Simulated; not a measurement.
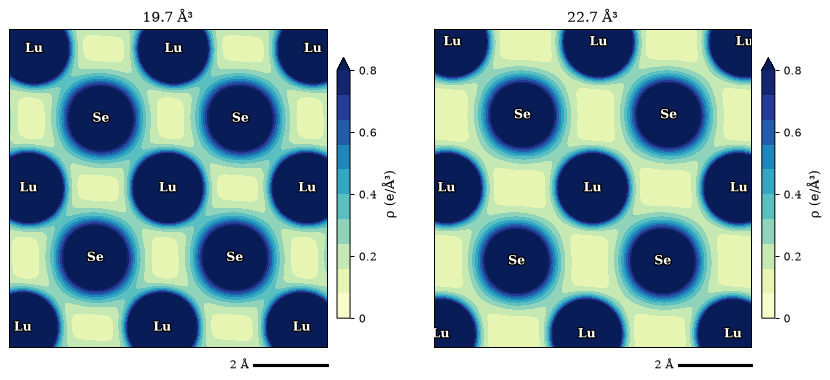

LuSe. The valence pseudo-density of cells scaled evenly to different volumes (given per atom above each panel), on the (011) plane of each (indices in the axes of the cell below), at one length scale and on one colour scale.

A generated structure, not necessarily the stable one; built by placing these elements on a known structure type; computed without spin polarisation.

Computed with DFT PBEsol, scalar-relativistic, plane waves, PAW.

Core electrons are frozen (PAW), and the valence fields are smoothed inside the atomic spheres.

The largest cell:

```
Lu Se
1.0
     0.00000    2.79263    2.90685
     2.79263    0.00000    2.90685
     2.79263    2.79263    0.00000
Lu Se
1 1
Direct
  0.50000 0.50000 0.50000
  0.00000 0.00000 0.00000
```

| volume (Å³/atom) | Lu–Se contact in the plane (Å) | ρ at its midpoint (e/Å³) | pressure (GPa) | 
| --- | --- | --- | --- |
| 19.68 | 2.664 | 0.346 | 9.8 | 
| 22.24 | 2.775 | ? | ? | 
| 22.67 | 2.793 | 0.278 | −4.3 | 

What values belong in the row with question marks?

Answer. Over the known rows ln ρ falls by 1.70 per Å of Lu–Se distance (the line through the two), which gives 0.287 e/Å³ at 2.775 Å; the calculation gives 0.286 e/Å³. For the pressure, a straight line in volume between the neighbouring rows gives −2.3 GPa; the calculation gives −2.9, lower because pressure rises ever faster on compression.

Cost: 3 timed runs behind this (PBEsol single point; inputs of 2 atoms) took 7.1 to 8.6 s of wall time each, on 2 threads of Intel Xeon 6975P-C (Granite Rapids). Launch command: `dft run input.yaml --threads 2 --pin off --max-ram 5120MiB --backend cpu --events-out ev --progress --plain --runs-dir out`. The hosts were shared with other jobs. The program was a development build.
